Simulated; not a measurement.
Te (space group P6_3/mmc, No. 194). Coordinates: the end point of a relaxation with DFT PBE, scalar-relativistic, plane waves, PAW; the starting structure was generated, so it need not be a known form of this composition.

```yaml
crystal:
  lattice:
    - [4.07968, 0.00000, 0.00000]
    - [-2.03984, 3.53310, 0.00000]
    - [0.00000, 0.00000, 4.37968]
  atoms:
    - { symbol: Te, position: [0.33333, 0.66667, 0.25000] }
    - { symbol: Te, position: [0.66667, 0.33333, 0.75000] }
```

Bonds are taken as Te–Te below 3.6 Å; no other contact counts. Simplification: prune 0- and 1-connected atoms, fold 2-connected ones into links.

What net does this leave?

The result is a uninodal 6-connected, three-periodic net: Te is a 6-connected node. It is the acs net, known from WC. It is a single net, without interpenetration.

```csv
node,links,point symbol,coordination sequence
Te,6,4^9.6^6,6 20 42 74 114
```

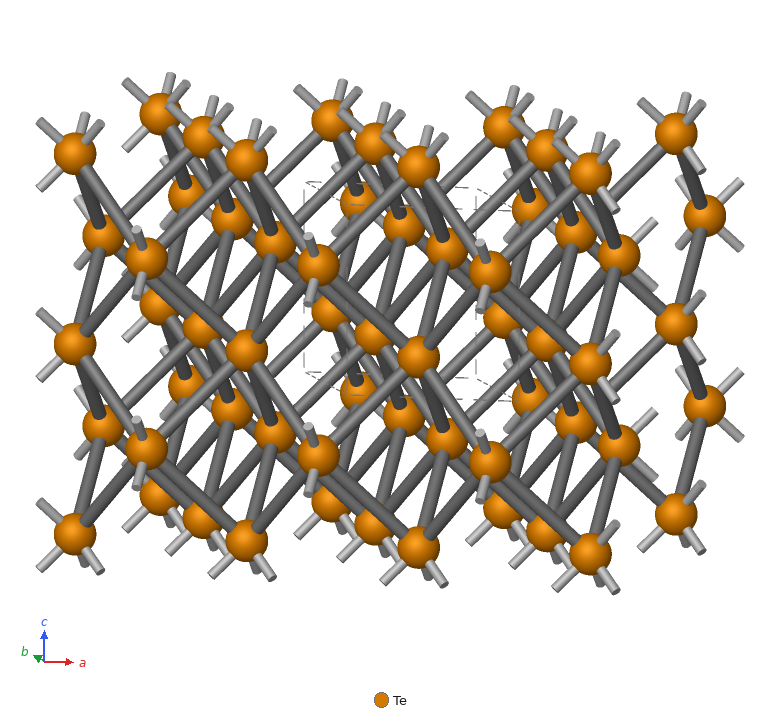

Nodes are coloured by element. Short stubs are edges that leave the cut-out.

Time and hardware: the PBE cell relaxation behind this (2 atoms in its input) needed 39 s (wall time) on one thread (processor not recorded). The program was a development build.
